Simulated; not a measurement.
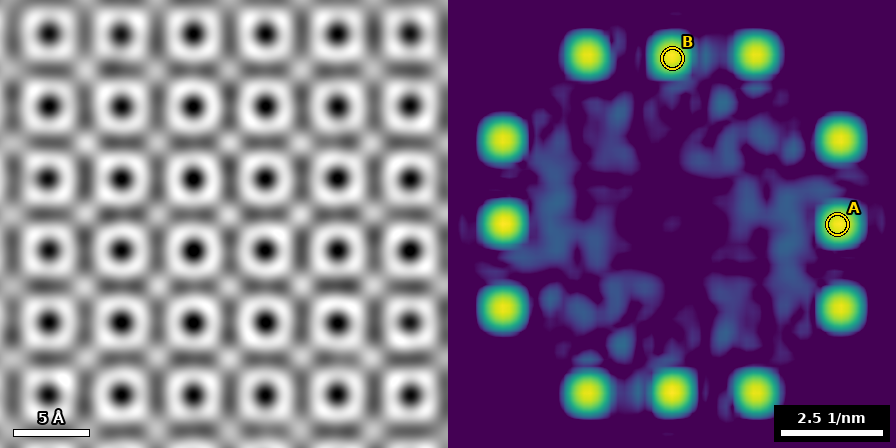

Phase-contrast TEM-like image of Si (Pm-3n, No. 223) along [001]. Simulated in the weak-phase-object approximation with neutral-atom potentials: 300 kV, Cs = 1.20 mm, defocus −583 Å (negative is underfocus), defocus spread 20 Å, aperture 0.49 1/Å. The speckle of an amorphous layer was added. Structure used: coordinates from a relaxation with DFT, r2SCAN, plane waves (500 eV) with PAW, scalar-relativistic; the starting structure was generated, so it need not be a known form of this composition.

The right panel is the modulus of the image's Fourier transform on a logarithmic scale.

a = 4.844 Å, b = 4.844 Å, c = 4.844 Å, α = 90.00°, β = 90.00°, γ = 90.00°

Q: Index the marked spots and give their plane spacings (the zone axis points at the viewer; indices equivalent by symmetry, or all signs reversed, are as good).

A: (-2 0 0), d = 2.42 Å; B: (0 -2 0), d = 2.42 Å. A and B enclose 90°, and every spot obeys the zone law hu + kv + lw = 0 for [001].

Cost: the r2SCAN relaxation behind this (8 atoms in its input) took 19 s on 2 threads (processor not recorded). The program was a development build.
